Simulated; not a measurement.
Geometry relaxation, with input and output: Ge

The run: geometry relaxation of Ge (Pm-3m, 1 atom in the cell). Method and program: DFT, PBE, PAW with the program's default frozen-core files, scalar-relativistic, no spin polarisation.

The structure was built on a prototype by a generator; it need not be a known phase. It belongs to a series of runs on one base structure; here: cell relaxed at zero pressure. Figures and captions count atoms from 1; the log counts them from 0 in places.

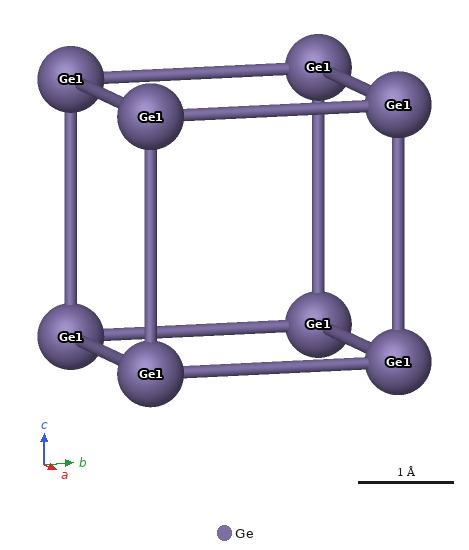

Fig. 1: The structure as given in the input (ball-and-stick view of the cell of the calculation, seen slightly off an axis; atoms are numbered from 1 in the order of the input). Near neighbours in the crystal (not all of them lie inside the picture): Ge has 6 Ge at 2.74 Å.

**Input**
```yaml
crystal:
  lattice:
    - [2.7377415812, 0.0, 0.0]
    - [0.0, 2.7377415812, 0.0]
    - [0.0, 0.0, 2.7377415812]
  atoms:
    - { symbol: Ge, position: [0.0, 0.0, 0.0] }
kpoints:
  mp_grid: { grid: [15, 15, 15] }
scf:
  occupations: { method: fermi_dirac, width: 0.08 }
hamiltonian:
  xc: pbe
  pseudopotentials: { kind: paw }
output:
  forces: true
  stress: true
relax:
  f_tol: 0.005
  max_steps: 40
  cell: {}
```

Command:
```bash
dft run input.yaml --threads 1 --pin off --max-ram 2048MiB --backend cpu --events-out ev --progress --plain --runs-dir out
```

**Output**
```
Engine: dft, x86_64-unknown-linux-gnu
Pseudopotentials: kind: paw
Pseudopotential: Ge, paw, valence charge 14, recommended cutoff 420 eV (normal), Ge.paw
Functional definition: PBE
  parameter kappa = 0.804
  parameter beta = 0.06672455060314922
  exchange = pbe_x(kappa = kappa, mu = beta*pi^2/3)
  correlation = pbe_c(beta = beta)
Crystal: 1 atoms, lattice volume = 20.520 Å³
Basis set: ecut = 420 eV, 389 PW (Γ), exchange–correlation on 40×40×40 points (8 copies of the dense FFT grid, shifted against one another)
Bands: 11, of which v1, the nominal top of the filled ones, is band 7 counted from 1 (6 counted from 0)
Symmetry: 48 space group operations
Space group: Pm-3m (ITA 221), of the structure as read, at distance tolerance 2.7e-5 Å
k-points: 120 of 3375
Non-local potential: Ge, projectors of the file, l = 0: 2, l = 1: 2, l = 2: 3, l = 3: 1
PAW form: soft (Blöchl's): semilocal exchange-correlation on the pseudo side does not see the compensation charge
PAW one-centre angular grid: Ge, 590 points (default); XC on 64 Gauss nodes
Initial density: superposition of atomic densities (neutral atoms: chi_scale 0, normalization atom), corrected by the library's trained network
Initial wavefunctions: pseudopotential atomic-orbital guess
Functional: x = pbe(κ = 0.804, μ = 0.2195149727645171), c = pbe(β = 0.06672455060314922)
SCF iter   1: F=—  HF=-4294.737428 eV  |F-HF|=—  |Δ(HF+E_count)|=         —  Δρ=1.25e-3  dr2=2.43e-4  ethr=1.77e-3  ⟨swp⟩=5.3  Hψ=7639  notcnv=0
preconditioner: auto → none  [metal: Δε(μ)=0.023 eV  Ē_g=26.983 eV  σ=0.080 eV  W_gap=0.07  n_scr=6 (ndim 8)  ℏωp=30.7 eV  f_vac=0.000  D(μ)=0.64/eV (n_scr^D=6)  sad-step TF]
SCF iter   2: F=—  HF=-4294.737320 eV  |F-HF|=—  |Δ(HF+E_count)|=   1.08e-4  Δρ=9.06e-4  dr2=1.36e-4  ethr=1.74e-6  ⟨swp⟩=2.1  Hψ=2971  notcnv=0
SCF iter   3: F=—  HF=-4294.737386 eV  |F-HF|=—  |Δ(HF+E_count)|=   6.60e-5  Δρ=3.07e-4  dr2=1.48e-5  ethr=9.74e-7  ⟨swp⟩=2.3  Hψ=2024  notcnv=0
SCF iter   4: F=—  HF=-4294.737400 eV  |F-HF|=—  |Δ(HF+E_count)|=   1.38e-5  Δρ=8.79e-5  dr2=8.82e-7  ethr=1.06e-7  ⟨swp⟩=3.0  Hψ=2149  notcnv=0
iter 5 did not close the SCF: its close was put off for the readings that it lacked (scf_convergence_deferred on its scf_iter line)
SCF iter   5: F=-4294.737399 eV  HF=-4294.737399 eV  |F-HF|=4.68e-8  |Δ(HF+E_count)|=   9.28e-7  Δρ=9.03e-6  dr2=1.16e-8  ethr=6.30e-9  ⟨swp⟩=2.0  Hψ=2144  notcnv=0
SCF iter   6: F=-4294.737399 eV  HF=-4294.737399 eV  |F-HF|=7.47e-9  |Δ(HF+E_count)|=   1.59e-8  Δρ=4.60e-6  dr2=2.53e-9  ethr=8.26e-11  ⟨swp⟩=1.0  Hψ=3944  notcnv=0
SCF 1 converged in 6 iterations: F = -4294.737399 eV  dr2 = 2.53e-9
  greatest PAW one-centre occupation: 0.998 electrons in one spin orbital (limit 2), on the Ge atom at site 0 (counted from 0), in its partial waves of l = 2
relax step   1: F+E_penalty+E_count = -4294.73739877 eV  Δ(F+E_penalty+E_count) = +0.000e0 eV  max|allowed force component| = 0.000e0 eV/Å  Δτ_max = 0.0000 Å  P = -1.889 GPa  Ω = 20.520 Å³  (6 SCF iters, dr2 threshold 1.00e-7 eV, accepted)
Crystal: 1 atoms, lattice volume = 19.816 Å³
Initial density: handed on by an earlier stage of this run
Initial wavefunctions: those handed on with the density
iter 1 solved again at ethr=8.01e-7 eV; its pass at ethr=3.10e-3 eV (dr2=1.12e-4 eV) is discarded
SCF iter   1: F=—  HF=-4294.741092 eV  |F-HF|=—  |Δ(HF+E_count)|=         —  Δρ=9.68e-4  dr2=1.13e-4  ethr=8.01e-7  ⟨swp⟩=1.8  Hψ=9951  notcnv=0
preconditioner: auto → none  [metal: Δε(μ)=0.040 eV  Ē_g=27.168 eV  σ=0.080 eV  W_gap=0.13  n_scr=6 (ndim 8)  ℏωp=31.2 eV  f_vac=0.000  D(μ)=0.62/eV (n_scr^D=6)]
SCF iter   2: F=—  HF=-4294.741146 eV  |F-HF|=—  |Δ(HF+E_count)|=   5.39e-5  Δρ=5.23e-4  dr2=3.19e-5  ethr=8.01e-7  ⟨swp⟩=1.0  Hψ=1320  notcnv=0
SCF iter   3: F=—  HF=-4294.741166 eV  |F-HF|=—  |Δ(HF+E_count)|=   1.97e-5  Δρ=4.42e-5  dr2=2.60e-7  ethr=2.28e-7  ⟨swp⟩=2.0  Hψ=1525  notcnv=0
SCF iter   4: F=-4294.741165 eV  HF=-4294.741165 eV  |F-HF|=5.23e-9  |Δ(HF+E_count)|=   4.92e-7  Δρ=9.14e-6  dr2=6.92e-9  ethr=7.14e-10  ⟨swp⟩=4.0  Hψ=4296  notcnv=0
SCF 2 converged in 4 iterations: F = -4294.741165 eV  dr2 = 6.92e-9
relax step   2: F+E_penalty+E_count = -4294.74116531 eV  Δ(F+E_penalty+E_count) = -3.767e-3 eV  max|allowed force component| = 0.000e0 eV/Å  Δτ_max = 0.0000 Å  P = +0.302 GPa  Ω = 19.816 Å³  energy of the carried Pulay correction = +1.183e-4 eV  (4 SCF iters, dr2 threshold 1.00e-7 eV, accepted)
Crystal: 1 atoms, lattice volume = 19.910 Å³
iter 1 solved again at ethr=1.53e-8 eV; its pass at ethr=3.10e-3 eV (dr2=2.15e-6 eV) is discarded
SCF iter   1: F=—  HF=-4294.741233 eV  |F-HF|=—  |Δ(HF+E_count)|=         —  Δρ=1.35e-4  dr2=2.26e-6  ethr=1.53e-8  ⟨swp⟩=2.0  Hψ=9619  notcnv=0
preconditioner: auto → none  [metal: Δε(μ)=0.034 eV  Ē_g=27.147 eV  σ=0.080 eV  W_gap=0.11  n_scr=6 (ndim 8)  ℏωp=31.1 eV  f_vac=0.000  D(μ)=0.62/eV (n_scr^D=6)]
SCF iter   2: F=—  HF=-4294.741232 eV  |F-HF|=—  |Δ(HF+E_count)|=   5.38e-7  Δρ=7.27e-5  dr2=6.36e-7  ethr=1.53e-8  ⟨swp⟩=1.0  Hψ=1320  notcnv=0
SCF iter   3: F=-4294.741233 eV  HF=-4294.741233 eV  |F-HF|=3.71e-8  |Δ(HF+E_count)|=   4.44e-7  Δρ=8.29e-6  dr2=8.89e-9  ethr=7.14e-10  ⟨swp⟩=2.2  Hψ=4603  notcnv=0
SCF 3 converged in 3 iterations: F = -4294.741233 eV  dr2 = 8.89e-9
relax step   3: F+E_penalty+E_count = -4294.74123258 eV  Δ(F+E_penalty+E_count) = -6.726e-5 eV  max|allowed force component| = 0.000e0 eV/Å  Δτ_max = 0.0000 Å  P = -0.017 GPa  Ω = 19.910 Å³  energy of the carried Pulay correction = +1.022e-4 eV  (3 SCF iters, dr2 threshold 1.00e-7 eV, accepted)
Initial wavefunctions: pseudopotential atomic-orbital guess (no wavefunctions were taken with the density)
iter 1 solved again at ethr=2.81e-8 eV; its pass at ethr=3.10e-3 eV (dr2=3.93e-6 eV) is discarded
SCF iter   1: F=—  HF=-4294.741127 eV  |F-HF|=—  |Δ(HF+E_count)|=         —  Δρ=1.41e-5  dr2=4.72e-9  ethr=2.81e-8  ⟨swp⟩=2.9  Hψ=10722  notcnv=0
SCF iter   2: F=—  HF=-4294.741125 eV  |F-HF|=—  |Δ(HF+E_count)|=   1.52e-6  Δρ=1.67e-5  dr2=2.43e-8  ethr=3.37e-11  ⟨swp⟩=2.0  Hψ=2174  notcnv=0
SCF iter   3: F=—  HF=-4294.741125 eV  |F-HF|=—  |Δ(HF+E_count)|=   7.93e-9  Δρ=5.32e-6  dr2=1.72e-9  ethr=3.37e-11  ⟨swp⟩=2.0  Hψ=2155  notcnv=0
SCF iter   4: F=—  HF=-4294.741125 eV  |F-HF|=—  |Δ(HF+E_count)|=   2.35e-9  Δρ=5.83e-7  dr2=2.88e-11  ethr=1.23e-11  ⟨swp⟩=2.0  Hψ=2154  notcnv=0
SCF iter   5: F=-4294.741125 eV  HF=-4294.741125 eV  |F-HF|=9.09e-13  |Δ(HF+E_count)|=  6.37e-12  Δρ=2.83e-8  dr2=7.84e-14  ethr=1.00e-12  ⟨swp⟩=5.0  Hψ=4489  notcnv=0
SCF 4 converged in 5 iterations: F = -4294.741125 eV  dr2 = 7.84e-14
relax step   4: F+E_penalty+E_count = -4294.74112550 eV  Δ(F+E_penalty+E_count) = +1.071e-4 eV  max|allowed force component| = 0.000e0 eV/Å  Δτ_max = 0.0000 Å  P = -0.014 GPa  Ω = 19.910 Å³  stress off target by 1.44e-2 GPa  SCF on the basis re-selected at this cell (its energy is not comparable with the rows above)  (5 SCF iters)
```

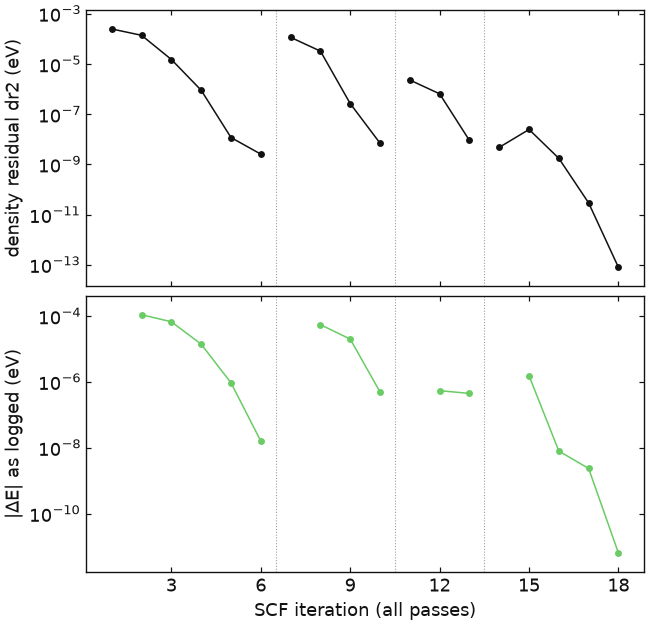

Fig. 2: Convergence of the self-consistent field: density residual dr2 and size of the energy change against the SCF iteration. The dotted lines part the SCF passes of the relaxation: geometry steps, rejected trials and re-solves on a re-selected basis. The passes take 6, 4, 3 and 5 iterations.

```
basis re-selected at this cell: Δ(F+E_penalty+E_count) = +1.071e-4 eV, ΔP = +0.002 GPa vs the last step (what re-selecting the basis moved, of the pressure what is left beyond the Pulay correction that the steps carried, after the strain that the cell walked since its last selection, with what the two solves' SCF thresholds leave and, on support functions, any second-order correction that the steps lacked; it is no measure of the basis error at this ecutwfc). This SCF's stress stands 1.44e-2 GPa from its target on what of the cell is left free (relax.cell.stress_tol is 5.00e-2 GPa) and its largest allowed force component is 0.00e0 eV/Å (relax.f_tol is 5.00e-3 eV/Å): within both
SCF converged after 5 iterations
Free energy (F): -4294.741125 eV
Harris-Foulkes:  -4294.741125 eV  (|F-HF|=9.09e-13)
Internal energy: -4294.728756 eV  (E = F + TS)
E sigma→0 (E₀):  -4294.734941 eV
Entropy (-TS):   -0.012370 eV (-12.370 meV/atom)
Fermi energy:    9.973486 eV
--- Per-component energies (eV) ---
  E_band       = -125.680583
  E_kinetic    = 110.406375
  E_local      = -2223.055250  (includes V_loc(G=0)·N_el)
  E_nonlocal   = 416.387120
  E_hartree    = 971.925957
  E_xc         = -75.424414
  E_vxc        = -64.361486  (∫ρ·V_xc dr)
  E_paw        = -2017.693794  (= ΣΔE_a)
  E_vpaw       = -308.909552  (= ΣTr[D̂ρ^β])
  E_aug_tail   = 0.000295  (compensation charges beyond the density's cutoff)
  E_ewald      = -1477.275046
  E_smearing   = -0.012370  (= −TS)
  E_closure    = -0.000000  (closes the sum)
  Σ components = -4294.741125   (vs F -4294.741125, Δ=0.00e0)
--- Forces (eV/Å), atoms counted from 1 ---
  atom   1  Ge    -0.00000000    -0.00000000    -0.00000000
  max |Σ_I F_I| component: 6.16e-33 eV/Å
--- Stress (GPa, compression-positive) ---
       -0.014367      -0.000000       0.000000
       -0.000000      -0.014367       0.000000
        0.000000       0.000000      -0.014367
  P = ⅓ Tr σ = -0.0144 GPa (-0.144 kbar)
--- Relaxed structure (3 steps of the walk, 3 accepted, 1 SCFs on fresh bases) ---
  F+E_penalty+E_count = -4294.74112550 eV   max|allowed force component| = 0.000e0 eV/Å   (the final SCF, on the basis selected at the relaxed cell)
  cell:  # Å, volume = 19.9097 Å³
    - [2.7103250928748945, 2.5679065925163143e-34, -2.182720603638867e-33]
    - [2.5679065925163143e-34, 2.7103250928748945, 0.0]
    - [-2.182720603638867e-33, 0.0, 2.7103250928748945]
  atoms:
    - { symbol: Ge, position: [0.0, 0.0, 0.0] }
```

**Trajectory as extended XYZ (Å, eV, eV/Å), 4 frames, from step=1 to step=4**
```
1
Lattice="2.7377 0.0000 0.0000 0.0000 2.7377 0.0000 0.0000 0.0000 2.7377" Properties=species:S:1:pos:R:3:forces:R:3 step=1 energy=-4294.73740 pressure_GPa=-1.89
Ge    0.0000    0.0000    0.0000    0.0000   0.0000   0.0000
1
Lattice="2.7060 0.0000 0.0000 0.0000 2.7060 0.0000 0.0000 0.0000 2.7060" Properties=species:S:1:pos:R:3:forces:R:3 step=2 energy=-4294.74117 pressure_GPa=0.30
Ge    0.0000    0.0000    0.0000    0.0000   0.0000   0.0000
1
Lattice="2.7103 0.0000 0.0000 0.0000 2.7103 0.0000 0.0000 0.0000 2.7103" Properties=species:S:1:pos:R:3:forces:R:3 step=3 energy=-4294.74123 pressure_GPa=-0.02
Ge    0.0000    0.0000    0.0000    0.0000   0.0000   0.0000
1
Lattice="2.7103 0.0000 0.0000 0.0000 2.7103 0.0000 0.0000 0.0000 2.7103" Properties=species:S:1:pos:R:3:forces:R:3 step=4 energy=-4294.74112 pressure_GPa=-0.01
Ge    0.0000    0.0000    0.0000    0.0000   0.0000   0.0000
```

**Results in brief**

| quantity | value |
| --- | --- |
| outcome | converged |
| space group (tolerance 0.01 Å) | Pm-3m (221) |
| electrons treated | 14 |
| free energy | −4294.7411 eV |
| Fermi energy | 9.973 eV |
| pressure | −0.01 GPa |
| final volume | 19.91 Å³ |
| largest force (length of the vector) at the end | under 0.001 eV/Å |
| final cell | a = 2.710 Å, b = 2.710 Å, c = 2.710 Å, α = 90.00°, β = 90.00°, γ = 90.00° |
| hardware | 1 thread of AMD EPYC (Zen 3), 32 GiB of memory available, shared host |
| wall time | 10 s |
| peak memory | 0.36 GiB |
